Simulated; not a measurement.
**Run report: KEuS₂, single-point calculation**

System: KEuS₂ (R-3m, 4 atoms in the cell).
Method: DFT, PBE, plane waves, PAW, Ueff = 6 eV on Eu f.

The structure was built on a prototype by a generator; it need not be a known phase. The run did not end well.

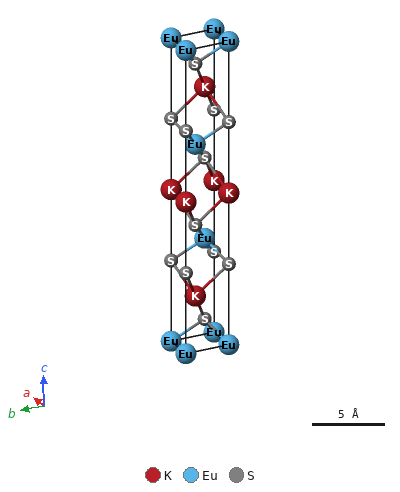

The structure as given in the input (ball-and-stick view of the cell 3 times as large as that of the calculation, set on its symmetry axes, seen at an oblique angle). An atom can appear more than once, as a periodic image. Near neighbours in the periodic cell (some may lie outside the picture): K has 6 S at 3.25 Å; Eu has 6 S at 2.84 Å; S has 3 Eu at 2.84 Å and 3 K at 3.25 Å.

### The input
```yaml
crystal:
  lattice:
    - [2.101235331201, 1.2131487841, 7.2634304203]
    - [-2.101235331201, 1.2131487841, 7.2634304203]
    - [0.0, -2.426297568199, 7.2634304203]
  atoms:
    - { symbol: K, position: [0.5, 0.5, 0.5] }
    - { symbol: Eu, position: [0.0, 0.0, 0.0], spin: 6.0 }
    - { symbol: S, position: [0.2659048294, 0.2659048294, 0.2659048294] }
    - { symbol: S, position: [0.7340951706, 0.7340951706, 0.7340951706] }
basis:
  ecutwfc: 420
  ecutrho_ratio: 4
kpoints:
  mp_grid: { grid: [8, 8, 8] }
hamiltonian:
  xc: pbe
  hubbard: { sites: [{ species: Eu, l: f, u_eff: 6.0 }] }
scf:
  occupations: { method: gaussian, width: 0.05 }
output:
  forces: true
  stress: true
  write_density: true
  write_potential: true
  elf: true
  volumetric_format: npy
magnetization:
  spin_polarized: true
accuracy: high
```

Launch command:
```bash
dft run input.yaml --threads 2 --pin off --max-ram 2662MiB --backend cpu --events-out ev --progress --plain --runs-dir out
```

### Output
```
basis.fft_grid_basis auto: the FFT boxes are laid along the combinations [[1, -1, 0], [0, 1, 0], [0, -1, 1]] of the cell's own vectors, 4.202, 7.658 and 4.202 Å long. The dense box has 36×60×36 points. Along the cell's own vectors, as sized, it would have 60×60×60, 2.78 times as many. Of the 12 symmetry operations that the crystal satisfies within crystal.symmetry.tolerance (time reversal apart; of a slab, those that keep its plane) the dense box along the cell's own vectors carries 12, and the one as laid loses 8 of those. basis.fft_grid_basis: typed keeps the cell's own vectors: state it where this run's energies or levels are differenced outside the engine with another run's, or held beside a run that keeps those vectors. Those combinations have planes normal to reciprocal vector 3, as the cell's own vectors have. Each planar average written beside output.write_density, output.write_potential has a row for each plane of the box: 36. The volumetric files lie along those combinations, not along the cell's own vectors: a cube or XSF file states them, and fields.json those of NumPy files.
K: projections on atomic orbitals take those of the free atom [Ne] 3s2 3p6 4s1, of charge +0.00 (hamiltonian.pseudopotentials.projection_atoms); the dataset's partial waves leave at most 2.3e-7 of an orbital's norm unspanned inside its sphere
Eu: projections on atomic orbitals take those of the free atom [Kr 4d10] 4f7 5s2 5p6 5d0 6s2, of charge +0.00 (hamiltonian.pseudopotentials.projection_atoms); the dataset's partial waves leave at most 1.0e-3 of an orbital's norm unspanned inside its sphere
S: projections on atomic orbitals take those of the free atom [Ne] 3s2 3p4, of charge +0.00 (hamiltonian.pseudopotentials.projection_atoms); the dataset's partial waves leave at most 1.6e-7 of an orbital's norm unspanned inside its sphere
Engine: dft, x86_64-unknown-linux-gnu
Pseudopotentials: kind: paw
Pseudopotential: K, paw, valence charge 9, recommended cutoff 420 eV (normal), K.paw
Pseudopotential: Eu, paw, valence charge 17, recommended cutoff 420 eV (normal), Eu.paw
Pseudopotential: S, paw, valence charge 6, recommended cutoff 420 eV (normal), S.paw
Functional definition: PBE
  parameter kappa = 0.804
  parameter beta = 0.06672455060314922
  exchange = pbe_x(kappa = kappa, mu = beta*pi^2/3)
  correlation = pbe_c(beta = beta)
Crystal: 4 atoms, lattice volume = 111.092 Å³
Basis set: ecut = 420 eV, 2125 PW (Γ), FFT grids on a1−a2, a2, −a2+a3, exchange–correlation on 72×120×72 points (8 copies of the dense FFT grid, shifted against one another)
Bands: 31, of which v1, the nominal top of the filled ones, is band 19 counted from 1 (18 counted from 0)
Symmetry: 12 space group operations
Space group: R-3m (ITA 166), of the structure as read, at distance tolerance 4.8e-5 Å
Magnetic group: BNS 166.97 (UNI 1327), of the structure as read, at distance tolerance 4.8e-5 Å
k-points: 65 of 512
Non-local potential: K, projectors of the file, l = 0: 3, l = 1: 2, l = 2: 2
Non-local potential: Eu, projectors of the file, l = 0: 3, l = 1: 2, l = 2: 2, l = 3: 3
Non-local potential: S, projectors of the file, l = 0: 2, l = 1: 2, l = 2: 2
PAW form: soft (Blöchl's): semilocal exchange-correlation on the pseudo side does not see the compensation charge
PAW one-centre angular grid: K, 110 points (default); XC on 64 Gauss nodes
PAW one-centre angular grid: Eu, 590 points (default); XC on 64 Gauss nodes
PAW one-centre angular grid: S, 110 points (default); XC on 64 Gauss nodes
Initial density: superposition of atomic densities (chi_scale 0.1, normalization cell, long waves kept (reshape's long-wave potential 0.17 eV rms))
Initial wavefunctions: pseudopotential atomic-orbital guess
Functional: x = pbe(κ = 0.804, μ = 0.2195149727645171), c = pbe(β = 0.06672455060314922)
SCF iter   1: F=—  HF=-12114.344360 eV  |F-HF|=—  |Δ(HF+E_count)|=         —  Δρ=2.63e-2 (↑2.63e-2 ↓1.92e-2)  dr2=4.54e0  dr2_m=1.10e-1  M=6.000 μB ∫|m|=6.090 μB  β_m=0.30  ethr=3.10e-3  ⟨swp⟩=7.5  Hψ=21862  notcnv=0  defer=27
preconditioner: auto → Resta (q_TF=auto, 2.282 Å⁻¹)  ε∞=3.1  [insulator: Δε(μ)=2.495 eV  Ē_g=14.027 eV  σ=0.050 eV  W_gap=1.00  n_scr=28 (ndim 8)  ℏωp=20.5 eV  f_vac=0.000  D(μ)=0.00/eV (n_scr^D=0)  ε∞_Penn≈3.1]
spin=Collinear: Resta preconditioning applied to the charge; magnetization (m = ρ↑ − ρ↓) channel mixes plain (no charge-response kernel on spin).
SCF iter   2: F=—  HF=-12113.792419 eV  |F-HF|=—  |Δ(HF+E_count)|=   5.52e-1  Δρ=1.53e-2 (↑1.53e-2 ↓1.28e-2)  dr2=1.55e0  dr2_m=4.42e-2  M=6.000 μB ∫|m|=6.104 μB  β_m=0.50  ethr=3.10e-3  ⟨swp⟩=3.5  Hψ=9325  notcnv=0  defer=3
SCF iter   3: F=—  HF=-12113.636583 eV  |F-HF|=—  |Δ(HF+E_count)|=   1.56e-1  Δρ=4.73e-3 (↑4.73e-3 ↓4.60e-3)  dr2=8.78e-2  dr2_m=2.27e-3  M=6.000 μB ∫|m|=6.158 μB  β_m=0.58  ethr=3.10e-3  ⟨swp⟩=4.0  Hψ=10782  notcnv=0  defer=3
SCF iter   4: F=—  HF=-12113.686761 eV  |F-HF|=—  |Δ(HF+E_count)|=   5.02e-2  Δρ=2.68e-3 (↑2.68e-3 ↓1.76e-3)  dr2=1.34e-2  dr2_m=2.11e-3  M=6.000 μB ∫|m|=6.218 μB  β_m=0.63  ethr=2.31e-4  ⟨swp⟩=4.3  Hψ=10308  notcnv=0
SCF iter   5: F=—  HF=-12113.697955 eV  |F-HF|=—  |Δ(HF+E_count)|=   1.12e-2  Δρ=1.49e-3 (↑1.49e-3 ↓6.11e-4)  dr2=3.31e-3  dr2_m=6.68e-4  M=6.000 μB ∫|m|=6.247 μB  β_m=0.81  ethr=3.54e-5  ⟨swp⟩=2.3  Hψ=7003  notcnv=0
SCF iter   6: F=—  HF=-12113.711622 eV  |F-HF|=—  |Δ(HF+E_count)|=   1.37e-2  Δρ=9.24e-4 (↑9.24e-4 ↓1.47e-4)  dr2=1.13e-3  dr2_m=2.39e-4  M=6.000 μB ∫|m|=6.285 μB  β_m=0.91  ethr=8.70e-6  ⟨swp⟩=2.3  Hψ=8087  notcnv=0
SCF iter   7: F=—  HF=-12113.714977 eV  |F-HF|=—  |Δ(HF+E_count)|=   3.36e-3  Δρ=1.63e-4 (↑1.63e-4 ↓1.10e-4)  dr2=1.50e-4  dr2_m=4.15e-6  M=6.000 μB ∫|m|=6.295 μB  β_m=0.82  ethr=2.97e-6  ⟨swp⟩=2.2  Hψ=7936  notcnv=0
SCF iter   8: F=—  HF=-12113.715718 eV  |F-HF|=—  |Δ(HF+E_count)|=   7.41e-4  Δρ=3.94e-5 (↑3.94e-5 ↓2.33e-5)  dr2=2.28e-6  dr2_m=3.18e-7  M=6.000 μB ∫|m|=6.296 μB  β_m=0.88  ethr=3.94e-7  ⟨swp⟩=2.0  Hψ=4828  notcnv=0
SCF iter   9: F=—  HF=-12112.741170 eV  |F-HF|=—  |Δ(HF+E_count)|=         —  Δρ=4.79e-2 (↑4.79e-2 ↓1.22e-3)  dr2=2.96e0  dr2_m=6.10e-1  M=6.015 μB ∫|m|=7.353 μB  β_m=0.88  ethr=6.01e-9  ⟨swp⟩=2.0  Hψ=6305  notcnv=0
Mixer restart at iter 9: flushing history
SCF iter  10: F=—  HF=-12114.528159 eV  |F-HF|=—  |Δ(HF+E_count)|=    1.79e0  Δρ=2.27e-2 (↑2.27e-2 ↓8.72e-3)  dr2=8.43e-1  dr2_m=9.11e-2  M=6.000 μB ∫|m|=7.344 μB  β_m=0.71  ethr=6.01e-9  ⟨swp⟩=14.9  Hψ=37518  notcnv=4  defer=14
SCF iter  11: F=—  HF=-12113.520892 eV  |F-HF|=—  |Δ(HF+E_count)|=    1.01e0  Δρ=1.80e-2 (↑1.80e-2 ↓2.44e-3)  dr2=3.41e-1  dr2_m=8.64e-2  M=6.000 μB ∫|m|=7.634 μB  β_m=0.77  ethr=6.01e-9  ⟨swp⟩=11.0  Hψ=33604  notcnv=0  defer=78
Error: SIGTERM received: cancelled by the caller after 11 completed SCF iterations
```

### What the run reported

```json
{"quantity": "outcome", "value": "stopped at the time limit"}
{"quantity": "space group (tolerance 0.01 Å)", "value": "R-3m (166)"}
{"quantity": "hardware", "value": "2 threads of Intel Xeon (Granite Rapids), 64 GiB of memory available, shared host"}
{"quantity": "wall time", "value": "34 s (CPU time 60 s)"}
{"quantity": "peak memory", "value": "0.7 GiB"}
```

Settings chosen away from the usual ones: accuracy = "high". The run was cut off by its time limit, so the output is incomplete. The program warns: cancelled by the caller after 11 completed SCF iterations.
